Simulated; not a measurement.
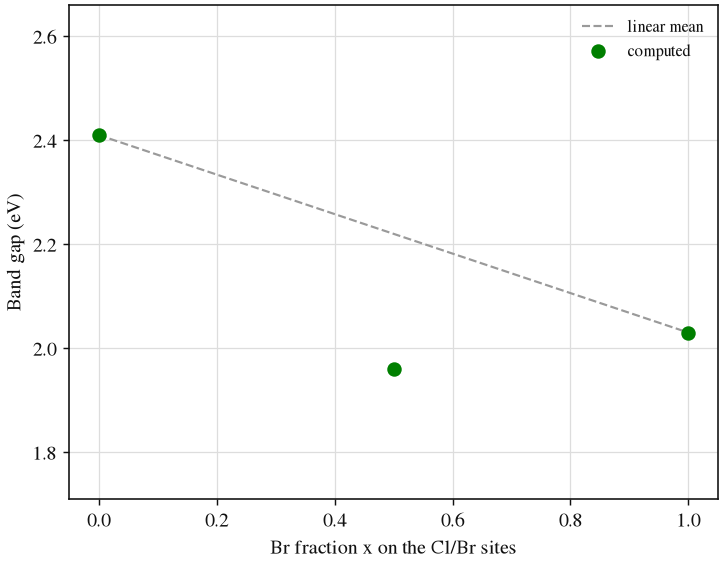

Band gap against composition for ordered alloys between AgCl (x = 0) and AgBr (x = 1) on the rocksalt lattice, each cell relaxed with r2SCAN. Gaps are the smallest over the k points computed, and direct or indirect in the zone of each ordered cell. Level of theory: HSE06, built-in PAW set, no spin polarisation, no spin-orbit coupling.

> How large is the bowing?

With b = (linear mean − gap)/[x(1 − x)], the cells give 1.1 eV for Ag₂BrCl ([001] layers).

| cell | x | atoms | space group | volume (Å³/atom) | gap (eV) | kind |
| --- | --- | --- | --- | --- | --- | --- |
| AgCl | 0.00 | 2 | Fm-3m | 21.33 | 2.41 | indirect |
| Ag₂BrCl | 0.50 | 4 | P4/mmm ([001] layers) | 22.81 | 1.96 | indirect |
| AgBr | 1.00 | 2 | Fm-3m | 24.21 | 2.03 | indirect |

The end compounds differ by 4.3 % in lattice parameter (cube root of the volume). Small ordered cells aren't random alloys; their gaps depend on the ordering. The k mesh is thin for exact exchange. The PAW data sets were made with another functional. Ag₂BrCl and AgBr: spin-orbit coupling is left out, which matters for Br. Ag₂BrCl: the cell was built by a generator and needn't be a form met in nature.

Run times: 3 timed runs behind this (HSE06 single point; inputs of 2 to 4 atoms) took 52 to 76 s of wall time each, on 2 threads of Arm Neoverse V1 or Intel Xeon Platinum 8259CL (Skylake/Cascade Lake), where recorded. Some hosts were shared with other jobs. The program was a development build.
